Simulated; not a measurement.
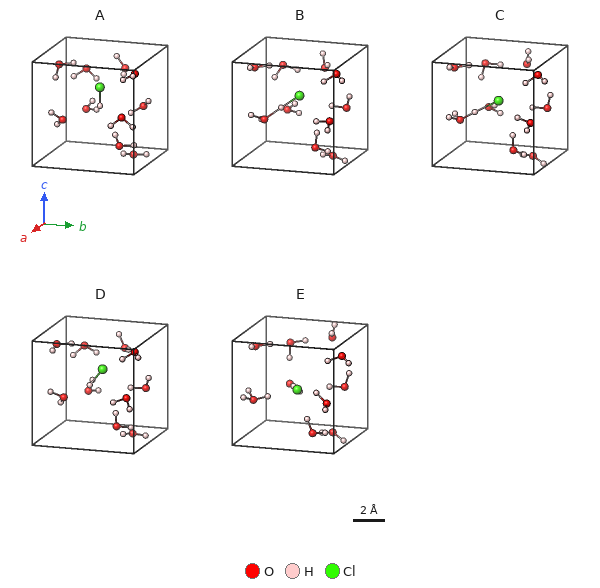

5 geometries from one relaxation of an amorphous cell of composition H₂₁ClO₁₀, in shuffled order. A ball-and-stick model of the cell of the calculation (origin shifted), seen slightly off an axis.

The cell holds 10 H2O + 1 HCl. The run prepares the start of a later molecular dynamics calculation, from a guessed geometry.

All numbers below come from DFT PBEsol, scalar-relativistic, plane waves, PAW. Settings: plane-wave cutoff 420 eV; k-point mesh 1 × 1 × 1; occupations fermi dirac; smearing width 0.05 eV; no spin polarisation; atoms relaxed in a fixed cell; force threshold 0.3 eV/Å; at most 15 steps.

> Put them in the order of the run, from the start to the converged end.

A, D, B, C, E. They are steps 0, 4, 7, 10, 14, at +6.287 eV per cell of the calculation, +3.499 eV per cell of the calculation, +1.829 eV per cell of the calculation, +0.670 eV per cell of the calculation relative to the last. The largest move is that of an H atom, 2.25 Å roughly along [1 −2 −1]. Largest moves by element: H 2.25 Å, Cl 1.55 Å, O 0.81 Å. The cell doesn't change. Some distances before and after: H–O 2.629 → 1.006 Å, H–O 2.846 → 1.299 Å, Cl–H 1.280 → 2.004 Å, H–O 0.969 → 1.146 Å. New near contacts form: H–O (2.63 → 1.01 Å). Near contacts open: Cl–H (1.28 → 2.00 Å). Among the angles between lasting bonds that change: H–O–H 104.0° → 112.7°, H–O–H 104.0° → 109.1°, H–O–H 104.0° → 101.0°. Over 14 geometry steps the energy falls by 6.287 eV per cell of the calculation. Largest force component: 0.74 eV/Å at the start, 0.27 eV/Å at the end.

Limits of the set-up: the program's low-accuracy preset was used; the periodic images lie only 7.1 Å apart, so the values are limited by the cell's size.

The PBEsol relaxation behind this (32 atoms in its input) took 23 s on one thread (processor not recorded). Launch command: `dft run input.yaml --threads 1 --pin off --max-ram 3072MiB --backend cpu --events-out ev --progress --plain --runs-dir out`. The program was a development build.
